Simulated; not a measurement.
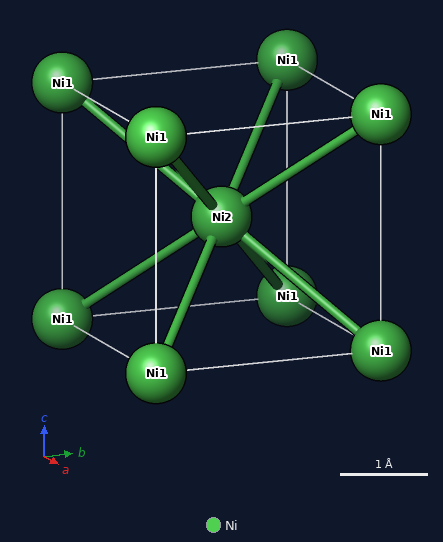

**Figure 1.** The structure as given in the input (ball-and-stick view of the cell of the calculation, seen slightly off an axis; atoms are numbered from 1 in the order of the input). An atom can appear more than once, as a periodic image.

# Ni: a changed input and its effect

System: Ni (Im-3m, 2 atoms in the cell).
Method of run A: DFT, PBE, all-electron LAPW, scalar-relativistic, spin-polarised.

Text and figures count atoms from 1; the logs count them from 0 in places.

The input, run A:
```yaml
crystal:
  lattice:
    - [2.8023174104, 0.0, 0.0]
    - [0.0, 2.8023174104, 0.0]
    - [0.0, 0.0, 2.8023174104]
  atoms:
    - { symbol: Ni, position: [0.0, 0.0, 0.0], spin: 1.0 }
    - { symbol: Ni, position: [0.5, 0.5, 0.5], spin: 1.0 }
magnetization:
  spin_polarized: true
kpoints:
  mp_grid: { grid: [15, 15, 15] }
scf:
  occupations: { method: fermi_dirac, width: 0.1 }
hamiltonian:
  xc: pbe
  pseudopotentials: { kind: all_electron, lapw: { basis_error: 0.001 } }
output:
  forces: true
  stress: true
  eigenvalues: true
```

Launched with:
```bash
dft run input.yaml --threads 2 --pin off --max-ram 6144MiB --backend cpu --events-out ev --progress --plain --runs-dir out
```

Hardware: 2 threads of Arm Neoverse V1, 24 GiB of memory available, shared host.

Output, shortened to warnings, some set-up lines, iterations and results (run A):
```
Basis set: ecut = 329.16051426496495 eV, 305 PW (Γ), exchange–correlation at level 2
Symmetry: 96 space group operations
k-points: 120 of 3375
Initial density: superposition of atomic densities (chi_scale 0.1, normalization cell)
[...]
SCF iter   1: F=—  HF=-82765.555822 eV  |F-HF|=—  |Δ(HF+E_count)|=         —  Δρ=1.94e-2 (↑1.82e-2 ↓1.94e-2)  dr2=1.47e-3  dr2_m=7.06e-2  M=1.239 μB ∫|m|=1.314 μB  β_m=0.30  …
SCF iter   2: F=—  HF=-82765.564216 eV  |F-HF|=—  |Δ(HF+E_count)|=   8.39e-3  Δρ=1.39e-2 (↑1.37e-2 ↓1.39e-2)  dr2=2.01e-4  dr2_m=3.81e-2  M=1.213 μB ∫|m|=1.300 μB  β_m=0.65  …
SCF iter   3: F=—  HF=-82765.648864 eV  |F-HF|=—  |Δ(HF+E_count)|=   8.46e-2  Δρ=5.48e-3 (↑3.72e-3 ↓5.48e-3)  dr2=7.48e-3  dr2_m=1.10e-3  M=1.113 μB ∫|m|=1.236 μB  β_m=0.48  …
SCF iter   4: F=—  HF=-82765.574765 eV  |F-HF|=—  |Δ(HF+E_count)|=   7.41e-2  Δρ=2.19e-4 (↑1.68e-4 ↓2.19e-4)  dr2=7.91e-6  dr2_m=5.08e-6  M=1.109 μB ∫|m|=1.238 μB  β_m=0.73  …
SCF iter   5: F=—  HF=-82765.574971 eV  |F-HF|=—  |Δ(HF+E_count)|=         —  Δρ=6.60e-5 (↑5.76e-5 ↓6.60e-5)  dr2=8.82e-7  dr2_m=4.75e-7  M=1.107 μB ∫|m|=1.235 μB  β_m=0.87  …
SCF iter   6: F=—  HF=-82765.575009 eV  |F-HF|=—  |Δ(HF+E_count)|=   3.85e-5  Δρ=2.46e-5 (↑5.19e-6 ↓2.46e-5)  dr2=4.32e-8  dr2_m=3.28e-8  M=1.106 μB ∫|m|=1.234 μB  β_m=0.93  …
SCF iter   7: F=—  HF=-82765.575011 eV  |F-HF|=—  |Δ(HF+E_count)|=   1.63e-6  Δρ=5.48e-6 (↑4.47e-6 ↓5.48e-6)  dr2=2.90e-10  dr2_m=4.74e-9  M=1.106 μB ∫|m|=1.233 μB  β_m=0.96  …
SCF iter   8: F=-82765.575011 eV  HF=-82765.575011 eV  |F-HF|=3.06e-10  |Δ(HF+E_count)|=   1.02e-8  Δρ=8.71e-7 (↑6.92e-7 ↓8.71e-7)  dr2=5.98e-12  dr2_m=1.21e-10  M=1.106 μB …
SCF 1 converged in 8 iterations: F = -82765.575011 eV  dr2 = 5.98e-12
SCF converged after 8 iterations
Magnetization: 1.1057 μB (18.5528 up, 17.4472 down)
Absolute magnetization: 1.2329 μB (∫|ρ↑−ρ↓|)
Spin contamination: 0.0117 ħ² per cell (⟨S²⟩ above its minimum at these occupations)
Per-site moments (μB) at R_I (Å): [(0.5756672369319311, 1.2134390153552521), (0.5756672369319311, 1.2134390153552521)]
Free energy (F): -82765.575011 eV
Harris-Foulkes:  -82765.575011 eV  (|F-HF|=3.06e-10)
Internal energy: -82765.456245 eV  (E = F + TS)
E sigma→0 (E₀):  -82765.515628 eV
Entropy (-TS):   -0.118765 eV (-59.383 meV/atom)
Fermi energy:    17.937895 eV
--- Per-component energies (eV) ---
  E_band       = -570.116382
  E_kinetic    = 84090.786550
  E_xc         = -3461.601141
  E_electrostatic = -163394.641654  (all electrons and nuclei)
  E_smearing   = -0.118765  (= −TS)
  E_closure    = 0.000000  (closes the sum)
  E_atoms      = -82751.511807  (free atoms, spherical and without spin; not in F)
  Σ components = -82765.575011   (vs F -82765.575011, Δ=0.00e0)
  Basis errors (estimates in eV, not in F): energy 3.0e-4 per atom: plane waves 2.5e-4 (1.3e-4 summed), levels above the bands 8.3e-41, relativity 9.5e-9, radial functions 5.1e-5, core shells 7.6e-10; eigenvalues (radial functions only) 6.0e-7; not estimated: angular momenta, meshes, grids; target …
--- Forces (eV/Å), atoms counted from 1 ---
  atom   1  Ni    -0.00000000     0.00000000     0.00000000
  atom   2  Ni    -0.00000000     0.00000000    -0.00000000
  max |Σ_I F_I| component: 4.08e-30 eV/Å
--- Stress (GPa, compression-positive) ---
        0.033414      -0.000000       0.000000
       -0.000000       0.033414       0.000000
        0.000000       0.000000       0.033414
  P = ⅓ Tr σ = 0.0334 GPa (0.334 kbar)
```

For run B the input was changed thus:
```diff
-  mp_grid: { grid: [15, 15, 15] }
+  mp_grid: { grid: [22, 22, 22] }
+  dispersion: d3bj
```

Predict how the results change.

The total energies belong to different models, so their difference says nothing on which is more stable or more accurate. The pressure goes from 0.03 to −6.53 GPa. The number of SCF iterations is the same. The irreducible k-points go from 120 to 364. On the same kind of shared host run B took about 2.9 times as long.

Output, shortened to warnings, some set-up lines, iterations and results (run B):
```
Basis set: ecut = 329.16051426496495 eV, 305 PW (Γ), exchange–correlation at level 2
Symmetry: 96 space group operations
k-points: 364 of 10648
Initial density: superposition of atomic densities (chi_scale 0.1, normalization cell)
[...]
SCF iter   1: F=—  HF=-82766.472128 eV  |F-HF|=—  |Δ(HF+E_count)|=         —  Δρ=1.95e-2 (↑1.84e-2 ↓1.95e-2)  dr2=1.48e-3  dr2_m=7.20e-2  M=1.232 μB ∫|m|=1.309 μB  β_m=0.30  …
SCF iter   2: F=—  HF=-82766.480946 eV  |F-HF|=—  |Δ(HF+E_count)|=   8.82e-3  Δρ=1.41e-2 (↑1.39e-2 ↓1.41e-2)  dr2=2.05e-4  dr2_m=3.94e-2  M=1.202 μB ∫|m|=1.291 μB  β_m=0.65  …
SCF iter   3: F=—  HF=-82766.569866 eV  |F-HF|=—  |Δ(HF+E_count)|=   8.89e-2  Δρ=5.45e-3 (↑3.76e-3 ↓5.45e-3)  dr2=7.84e-3  dr2_m=9.44e-4  M=1.099 μB ∫|m|=1.224 μB  β_m=0.48  …
SCF iter   4: F=—  HF=-82766.491431 eV  |F-HF|=—  |Δ(HF+E_count)|=   7.84e-2  Δρ=1.73e-4 (↑1.18e-4 ↓1.73e-4)  dr2=7.97e-6  dr2_m=1.74e-6  M=1.091 μB ∫|m|=1.222 μB  β_m=0.73  …
SCF iter   5: F=—  HF=-82766.491637 eV  |F-HF|=—  |Δ(HF+E_count)|=         —  Δρ=7.91e-5 (↑6.95e-5 ↓7.91e-5)  dr2=1.22e-6  dr2_m=7.14e-7  M=1.089 μB ∫|m|=1.220 μB  β_m=0.86  …
SCF iter   6: F=—  HF=-82766.491678 eV  |F-HF|=—  |Δ(HF+E_count)|=   4.11e-5  Δρ=2.55e-5 (↑7.20e-6 ↓2.55e-5)  dr2=4.21e-8  dr2_m=4.01e-8  M=1.089 μB ∫|m|=1.218 μB  β_m=0.93  …
SCF iter   7: F=—  HF=-82766.491680 eV  |F-HF|=—  |Δ(HF+E_count)|=   1.71e-6  Δρ=5.12e-6 (↑4.52e-6 ↓5.12e-6)  dr2=3.02e-10  dr2_m=4.44e-9  M=1.088 μB ∫|m|=1.218 μB  β_m=0.96  …
SCF iter   8: F=-82766.491680 eV  HF=-82766.491680 eV  |F-HF|=5.53e-10  |Δ(HF+E_count)|=   1.22e-8  Δρ=8.14e-7 (↑7.83e-7 ↓8.14e-7)  dr2=7.96e-13  dr2_m=1.28e-10  M=1.088 μB …
SCF 1 converged in 8 iterations: F = -82766.491680 eV  dr2 = 7.96e-13
SCF converged after 8 iterations
Magnetization: 1.0881 μB (18.5441 up, 17.4559 down)
Absolute magnetization: 1.2176 μB (∫|ρ↑−ρ↓|)
Spin contamination: 0.0112 ħ² per cell (⟨S²⟩ above its minimum at these occupations)
Per-site moments (μB) at R_I (Å): [(0.5671290903643378, 1.2134390153552521), (0.5671290903643378, 1.2134390153552521)]
Free energy (F): -82766.491680 eV
Harris-Foulkes:  -82766.491680 eV  (|F-HF|=5.53e-10)
Internal energy: -82766.373846 eV  (E = F + TS)
E sigma→0 (E₀):  -82766.432763 eV
Entropy (-TS):   -0.117834 eV (-58.917 meV/atom)
Fermi energy:    17.938616 eV
--- Per-component energies (eV) ---
  E_band       = -570.035801
  E_kinetic    = 84090.767398
  E_xc         = -3461.603700
  E_electrostatic = -163394.621224  (all electrons and nuclei)
  E_disp       = -0.916320  (pairwise vdW)
  E_smearing   = -0.117834  (= −TS)
  E_closure    = 0.000000  (closes the sum)
  E_atoms      = -82751.511807  (free atoms, spherical and without spin; not in F)
  Σ components = -82766.491680   (vs F -82766.491680, Δ=0.00e0)
  Basis errors (estimates in eV, not in F): energy 3.0e-4 per atom: plane waves 2.5e-4 (1.3e-4 summed), levels above the bands 4.7e-39, relativity 9.5e-9, radial functions 5.3e-5, core shells 7.7e-10; eigenvalues (radial functions only) 6.0e-7; not estimated: angular momenta, meshes, grids; target …
--- Forces (eV/Å), atoms counted from 1 ---
  atom   1  Ni     0.00000000     0.00000000    -0.00000000
  atom   2  Ni    -0.00000000     0.00000000    -0.00000000
  max |Σ_I F_I| component: 3.52e-30 eV/Å
--- Stress (GPa, compression-positive) ---
       -6.529756       0.000000      -0.000000
        0.000000      -6.529756       0.000000
       -0.000000       0.000000      -6.529756
  P = ⅓ Tr σ = -6.5298 GPa (-65.298 kbar)
```

The two runs side by side:

| quantity | run A | run B |
| --- | --- | --- |
| outcome | converged | converged |
| free energy per atom (eV) | −41382.7875 | −41383.2458 |
| energy per atom, smearing taken to zero (eV) | −41382.7578 | −41383.2164 |
| net moment of the cell (μB) | 1.11 | 1.09 |
| absolute moment of the cell (μB) | 1.23 | 1.22 |
| pressure (GPa) | 0.03 | −6.53 |
| largest force (eV/Å) | 0.000 | 0.000 |
| SCF iterations | 8 | 8 |
| irreducible k-points | 120 | 364 |
| plane waves at Γ | 305 | 305 |
| wall time (shared host) | 29 s | 84 s |

For run B: The cell is under a tension of 6.5 GPa at this level, so it is not at its equilibrium volume.
